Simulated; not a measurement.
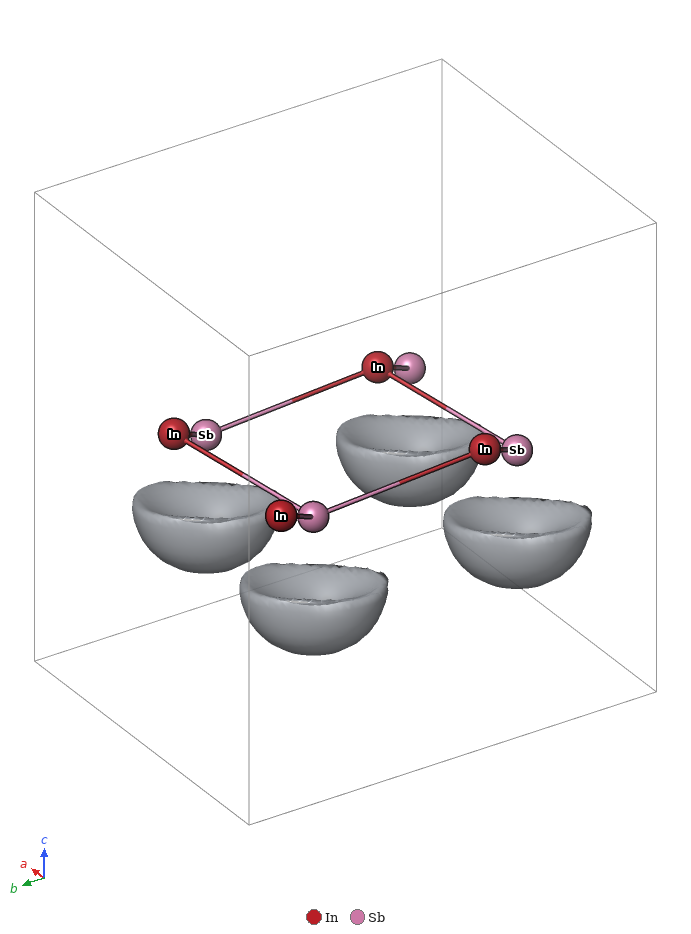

InSb (slab). Isosurface of the electron localisation function at 0.7 (grey), seen at an oblique angle. Only the valence region is drawn (cores and ρ < 0.01 e/Å³ removed). Sticks mark near contacts.

These are results of DFT PBE+D3(BJ), scalar-relativistic, plane waves, PAW, not measurements.

Core electrons are frozen (PAW), and the valence fields are smoothed inside the atomic spheres.

Q: Where are the electrons localised?

A: The surface consists of one lobe on Sb, pointing away from the bonds (lone pairs), counted in one cell of 2 atoms. Counts are for one cell; the picture repeats the cell along the surface.

Values along some short contacts:
In–Sb (2.79 Å): the ELF is about 0.60 at the midpoint.

Run time: the PBE+D3(BJ) single point behind this (2 atoms in its input) took 30 s on one thread (processor not recorded). The program was a development build.
